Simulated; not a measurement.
Band-structure calculation, with input and output: Al3In2As5 (part 1 of 2)

The run: band-structure calculation of Al3In2As5 (10 atoms in the cell). Method and program: DFT PBE, scalar-relativistic, plane waves, PAW, no spin polarisation.

The structure was made by a generator, so it may or may not be a known phase.

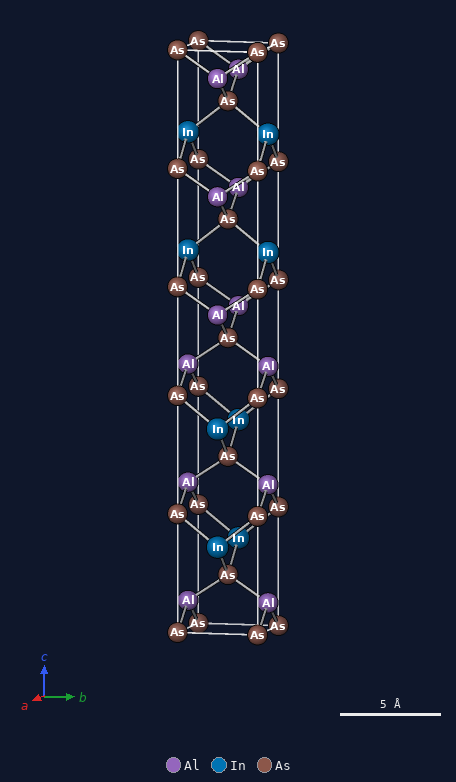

**Figure 1.** The structure as given in the input (ball-and-stick view of the cell 2 times as large as that of the calculation, set on its symmetry axes, seen slightly off an axis). An atom can appear more than once, as a periodic image. Near neighbours in the periodic cell (some may lie outside the picture): Al has 4 As at 2.49 to 2.51 Å; In has 4 As at 2.65 Å; As has 2 Al at 2.49 to 2.50 Å and 2 In at 2.65 Å; As has 4 Al at 2.51 Å.

### Summary

| quantity | value |
| --- | --- |
| outcome | converged |
| space group (tolerance 0.01 Å) | I-4m2 (119) |
| electrons treated | 110 |
| free energy | −37092.6267 eV |
| Fermi energy | 6.935 eV |
| gap on the k-point mesh | 0.68 eV |
| gap on the band path | 0.68 eV |
| pressure | 0.00 GPa |
| largest force (length of the vector) | 0.003 eV/Å |
| hardware | 4 threads of Intel Xeon (Granite Rapids), 192 GiB of memory available, shared host |
| wall time | 2.5 min (CPU time 9.8 min) |
| peak memory | 3.5 GiB |

### Input
```yaml
crystal:
  lattice:
    - [-2.085335, 2.085335, 14.7919507]
    - [2.085335, -2.085335, 14.7919507]
    - [2.085335, 2.085335, -14.7919507]
  atoms:
    - { symbol: Al, position: [0.047111, 0.547111, 0.5] }
    - { symbol: Al, position: [0.452889, 0.952889, 0.5] }
    - { symbol: Al, position: [0.25, 0.75, 0.5] }
    - { symbol: In, position: [0.851482, 0.351482, 0.5] }
    - { symbol: In, position: [0.648518, 0.148518, 0.5] }
    - { symbol: As, position: [0.593413, 0.593413, 0.0] }
    - { symbol: As, position: [0.0, 0.0, 0.0] }
    - { symbol: As, position: [0.406587, 0.406587, 0.0] }
    - { symbol: As, position: [0.796346, 0.796346, 0.0] }
    - { symbol: As, position: [0.203654, 0.203654, 0.0] }
basis:
  ecutwfc: 420
kpoints:
  mp_grid: { grid: [10, 10, 10] }
  band_path:
    path:
      - [[0.0, 0.0, 0.0], [0.0, 0.0, 0.5], [0.25, 0.25, 0.25], [0.0, 0.5, 0.0], [0.0, 0.0, 0.0], [0.5, 0.5, -0.5], [0.25496868, 0.74503132, -0.25496868]]
      - [[-0.25496868, 0.25496868, 0.25496868], [0.0, 0.0, 0.0]]
      - [[0.0, 0.0, 0.5], [-0.00993735, 0.00993735, 0.5]]
      - [[0.5, 0.5, -0.00993735], [0.5, 0.5, -0.5]]
    npoints: 14
hamiltonian:
  xc: pbe
scf:
  occupations: { method: gaussian, width: 0.02 }
  n_extra_bands: 25
output:
  forces: true
  stress: true
  eigenvalues: true
  populations: true
  dos: { projected: true, de: 0.02, nscf_kmesh: { grid: [15, 15, 15] } }
  bader: true
  write_density: true
  write_potential: true
  elf: true
  volumetric_format: npy
```

Run as:
```bash
dft run input.yaml --threads 4 --pin off --max-ram 8192MiB --backend cpu --events-out ev --progress --plain --runs-dir out
```

### The program's output
```
basis.fft_grid_basis auto: the FFT boxes are laid along the combinations [[1, -1, 0], [0, 1, 0], [1, 0, 1]] of the cell's own vectors, 5.898, 15.083 and 4.171 Å long. The dense box has 40×108×30 points. Along the cell's own vectors, as sized, it would have 108×108×108, 9.72 times as many. Of the 8 symmetry operations that the crystal satisfies within crystal.symmetry.tolerance (time reversal apart; of a slab, those that keep its plane) the dense box along the cell's own vectors carries 8, and the one as laid loses 7 of those. basis.fft_grid_basis: typed keeps the cell's own vectors: state it where this run's energies or levels are differenced outside the engine with another run's, or held beside a run that keeps those vectors. Those combinations have planes normal to reciprocal vector 3, as the cell's own vectors have. Each planar average written beside output.write_density, output.write_potential has a row for each plane of the box: 30. The volumetric files lie along those combinations, not along the cell's own vectors: a cube or XSF file states them, and fields.json those of NumPy files.
scf.n_extra_bands = 25 over 55 filled bands (N_el = 110.0): the run solves 80 bands
Engine: dft, x86_64-unknown-linux-gnu
Pseudopotentials: kind: paw
Pseudopotential: Al, paw, valence charge 3, recommended cutoff 420 eV (normal), Al.paw
Pseudopotential: In, paw, valence charge 13, recommended cutoff 420 eV (normal), In.paw
Pseudopotential: As, paw, valence charge 15, recommended cutoff 420 eV (normal), As.paw
Functional definition: PBE
  parameter kappa = 0.804
  parameter beta = 0.06672455060314922
  exchange = pbe_x(kappa = kappa, mu = beta*pi^2/3)
  correlation = pbe_c(beta = beta)
Crystal: 10 atoms, lattice volume = 257.298 Å³
Basis set: ecut = 420 eV, 4973 PW (Γ), FFT grids on a1−a2, a2, a1+a3, exchange–correlation on 80×216×60 points (8 copies of the dense FFT grid, shifted against one another)
Bands: 80, of which v1, the nominal top of the filled ones, is band 55 counted from 1 (54 counted from 0)
Symmetry: 8 space group operations
Space group: I-4m2 (ITA 119), of the structure as read, at distance tolerance 6.4e-5 Å
k-points: 102 of 1000 (time reversal used)
Non-local potential: Al, projectors of the file, l = 0: 2, l = 1: 2, l = 2: 1
Non-local potential: In, projectors of the file, l = 0: 2, l = 1: 2, l = 2: 2, l = 3: 2
Non-local potential: As, projectors of the file, l = 0: 2, l = 1: 2, l = 2: 3, l = 3: 1
PAW form: soft (Blöchl's): semilocal exchange-correlation on the pseudo side does not see the compensation charge
PAW one-centre angular grid: Al, 110 points (default); XC on 64 Gauss nodes
PAW one-centre angular grid: In, 590 points (default); XC on 64 Gauss nodes
PAW one-centre angular grid: As, 590 points (default); XC on 64 Gauss nodes
Initial density: superposition of atomic densities (neutral atoms: chi_scale 0, normalization atom), corrected by the library's trained network
Initial wavefunctions: pseudopotential atomic-orbital guess
Functional: x = pbe(κ = 0.804, μ = 0.2195149727645171), c = pbe(β = 0.06672455060314922)
SCF iter   1: F=—  HF=-37092.635060 eV  |F-HF|=—  |Δ(HF+E_count)|=         —  Δρ=1.98e-3  dr2=1.97e-2  ethr=1.77e-3  ⟨swp⟩=6.0  Hψ=33091  notcnv=0  defer=741
preconditioner: auto → Resta (q_TF=auto, 2.368 Å⁻¹)  ε∞=2.8  [insulator: Δε(μ)=0.673 eV  Ē_g=13.351 eV  σ=0.020 eV  W_gap=1.00  n_scr=62 (ndim 8)  ℏωp=17.9 eV  f_vac=0.043  D(μ)=0.00/eV (n_scr^D=0)  ε∞_Penn≈2.8]
SCF iter   2: F=—  HF=-37092.627262 eV  |F-HF|=—  |Δ(HF+E_count)|=   7.80e-3  Δρ=9.62e-4  dr2=4.12e-3  ethr=1.79e-5  ⟨swp⟩=2.0  Hψ=13065  notcnv=0  defer=1929
SCF iter   3: F=—  HF=-37092.626739 eV  |F-HF|=—  |Δ(HF+E_count)|=   5.23e-4  Δρ=3.47e-4  dr2=4.74e-4  ethr=3.75e-6  ⟨swp⟩=2.0  Hψ=9843  notcnv=0  defer=1929
SCF iter   4: F=—  HF=-37092.626742 eV  |F-HF|=—  |Δ(HF+E_count)|=   2.88e-6  Δρ=1.34e-4  dr2=8.09e-5  ethr=4.31e-7  ⟨swp⟩=2.0  Hψ=9291  notcnv=0  defer=1929
SCF iter   5: F=—  HF=-37092.626691 eV  |F-HF|=—  |Δ(HF+E_count)|=   5.13e-5  Δρ=5.12e-5  dr2=4.59e-5  ethr=7.35e-8  ⟨swp⟩=3.0  Hψ=11841  notcnv=0  defer=1929
SCF iter   6: F=—  HF=-37092.626695 eV  |F-HF|=—  |Δ(HF+E_count)|=   3.97e-6  Δρ=2.50e-5  dr2=6.64e-6  ethr=4.17e-8  ⟨swp⟩=2.0  Hψ=7336  notcnv=0  defer=1929
SCF iter   7: F=—  HF=-37092.626697 eV  |F-HF|=—  |Δ(HF+E_count)|=   1.79e-6  Δρ=1.07e-5  dr2=2.91e-7  ethr=6.04e-9  ⟨swp⟩=2.0  Hψ=7543  notcnv=0  defer=1929
SCF iter   8: F=-37092.626697 eV  HF=-37092.626697 eV  |F-HF|=3.74e-8  |Δ(HF+E_count)|=   6.52e-7  Δρ=2.92e-6  dr2=2.23e-8  ethr=9.09e-11  ⟨swp⟩=16.2  Hψ=67871  notcnv=0
SCF 1 converged in 8 iterations: F = -37092.626697 eV  dr2 = 2.23e-8
  greatest PAW one-centre occupation: 0.999 electrons in one spin orbital (limit 2), on the As atom at site 8 (counted from 0), in its partial waves of l = 2
```

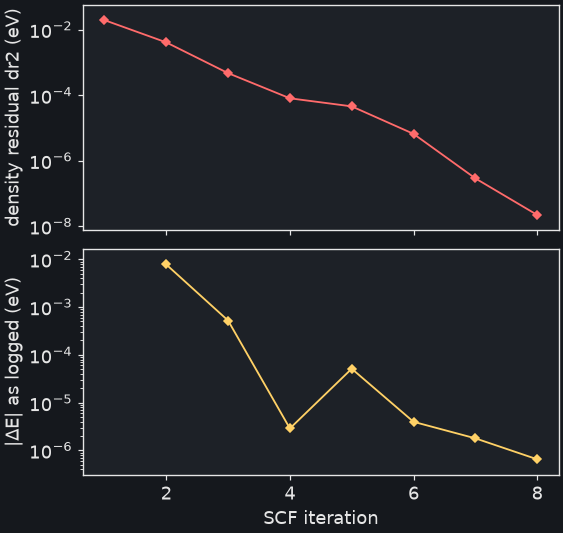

**Figure 2.** Convergence of the self-consistent field: density residual dr2 and size of the energy change against the SCF iteration. The residual falls at every step.

```
NSCF: frozen V_eff on 130 k-points
NSCF: frozen V_eff on 288 k-points
SCF converged after 8 iterations
Free energy (F): -37092.626697 eV
Harris-Foulkes:  -37092.626697 eV  (|F-HF|=3.74e-8)
Internal energy: -37092.626697 eV  (E = F + TS)
E sigma→0 (E₀):  -37092.626697 eV
Fermi energy:    6.935019 eV
--- Per-component energies (eV) ---
  E_band       = -1477.198805
  E_kinetic    = 1068.048391
  E_local      = -13461.226412  (includes V_loc(G=0)·N_el)
  E_nonlocal   = -2586.982181
  E_hartree    = 6821.997637
  E_xc         = -943.578747
  E_vxc        = -678.893339  (∫ρ·V_xc dr)
  E_paw        = -18890.569205  (= ΣΔE_a)
  E_vpaw       = 537.863205  (= ΣTr[D̂ρ^β])
  E_aug_tail   = 0.000090  (compensation charges beyond the density's cutoff)
  E_ewald      = -9100.316271
  E_smearing   = -0.000000  (= −TS)
  E_closure    = -0.000000  (closes the sum)
  Σ components = -37092.626697   (vs F -37092.626697, Δ=0.00e0)
--- Forces (eV/Å), atoms counted from 1 ---
  atom   1  Al     0.00000000     0.00000000    -0.00253253
  atom   2  Al    -0.00000000     0.00000000     0.00253253
  atom   3  Al    -0.00000000    -0.00000000     0.00000000
  atom   4  In     0.00000000     0.00000000    -0.00005227
  atom   5  In    -0.00000000     0.00000000     0.00005227
  atom   6  As     0.00000000     0.00000000    -0.00088199
  atom   7  As     0.00000000     0.00000000     0.00000000
  atom   8  As     0.00000000     0.00000000     0.00088199
  atom   9  As     0.00000000    -0.00000000    -0.00126453
  atom  10  As     0.00000000     0.00000000     0.00126453
  max |Σ_I F_I| component: 1.21e-17 eV/Å
--- Stress (GPa, compression-positive) ---
       -0.003215       0.000000       0.000000
        0.000000      -0.003215       0.000000
        0.000000       0.000000      -0.002537
  P = ⅓ Tr σ = -0.0030 GPa (-0.030 kbar)
--- Band table (eV; the first three rows and the last of 102) ---
  k-point 0: bands = ["-28.1032", "-28.1032", "-28.1023", "-28.1023", "-28.0994", "-28.0994", "-28.0986", "-28.0985", "-28.0867", "-28.0867", "-28.0857", "-28.0857", "-28.0829", "-28.0829", "-28.0821", "-28.0816", "-28.0811", "-28.0811", "-28.0800", "-28.0800", "-28.0407", "-28.0344", "-28.0344", "-28.0312", "-28.0259", "-7.6518", "-7.6483", "-7.5156", "-7.5156", "-7.5153", "-7.5153", "-7.4554", "-7.4537", "-7.4434", "-7.4434", "-5.0835", "-4.6432", "-4.5524", "-3.5278", "-3.5149", "1.3966", "1.5620", "3.6225", "4.0368", "4.3640", "4.3640", "4.5553", "4.5553", "5.3381", "5.3381", "5.8239", "5.8239", "6.3563", "6.5924", "6.5924", "7.2773", "8.1023", "8.4145", "8.7729", "9.0038", "9.3011", "9.6088", "9.7491", "9.7902", "10.6367", "10.6367", "10.6777", "12.1926", "12.1926", "12.3976", "12.3976", "13.0121", "13.6417", "14.6105", "15.0848", "15.0848", "15.1880", "15.2114", "15.2114", "15.2930"]
```
